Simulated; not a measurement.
Re

Input

```
crystal:
  lattice:
    - [0.0, 2.835188153, 2.835188153]
    - [2.835188153, 0.0, 2.835188153]
    - [2.835188153, 2.835188153, 0.0]
  atoms:
    - { symbol: Re, position: [0.125, 0.125, 0.125] }
    - { symbol: Re, position: [0.875, 0.875, 0.875] }
hamiltonian:
  xc: revpbe
  pseudopotentials:
    kind: paw
    paw:
      Re: "pseudopotentials/Re.paw"
basis:
  ecutwfc: 420
  fft_grid_basis: typed
kpoints:
  mp_grid: { grid: [16, 16, 16], shift: [0, 0, 0] }
magnetization:
  spin_polarized: false
scf:
  occupations: { method: fermi_dirac, width: 0.1 }
output:
  write_density: true
  write_potential: true
  elf: true
  volumetric_format: npy
```

Below, planes, directions and counts refer to the conventional cell (a = 5.67 Å, b = 5.67 Å, c = 5.67 Å, α = 90.00°, β = 90.00°, γ = 90.00°).

Space group Fd-3m; set up as Re, diamond; a generated structure, not necessarily the stable one; computed without spin polarisation.

Computed with DFT, revPBE, plane waves (420 eV) with PAW, scalar-relativistic.

Question: Predict the valence pseudo-density and electron localisation function between the atoms.

Answer: Re–Re (2.46 Å): ρ is about 0.8 e/Å³ halfway; the ELF reaches about 0.55 near the midpoint.

Question: Metal or insulator at this level of theory?

Answer: It has no gap at the Fermi level in this calculation.

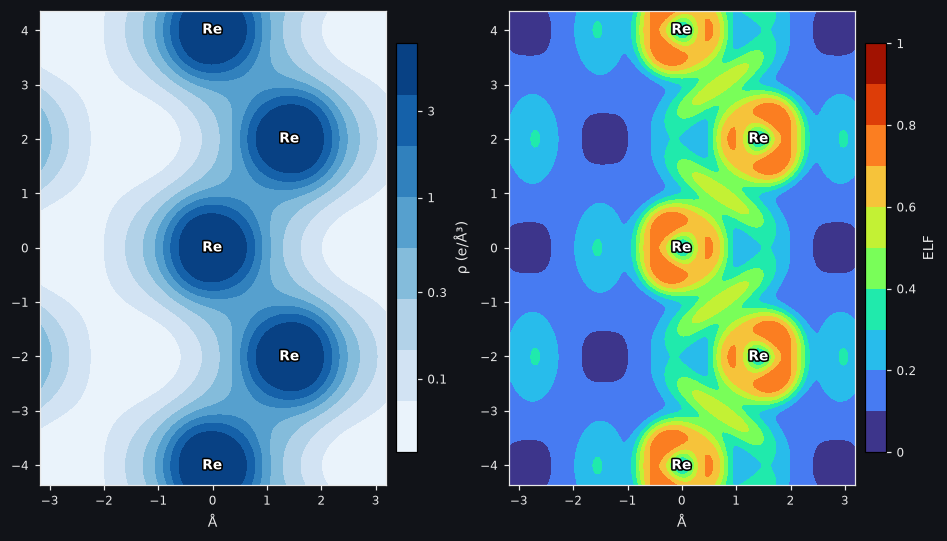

Computed valence pseudo-density and electron localisation function on the (101) plane of the conventional cell, in this order. 

Timing: the run behind this (2 atoms in its input) took 2.8 s on 2 threads of Intel Xeon Platinum 8259CL (Skylake/Cascade Lake). The host was shared, and the program was a development build.
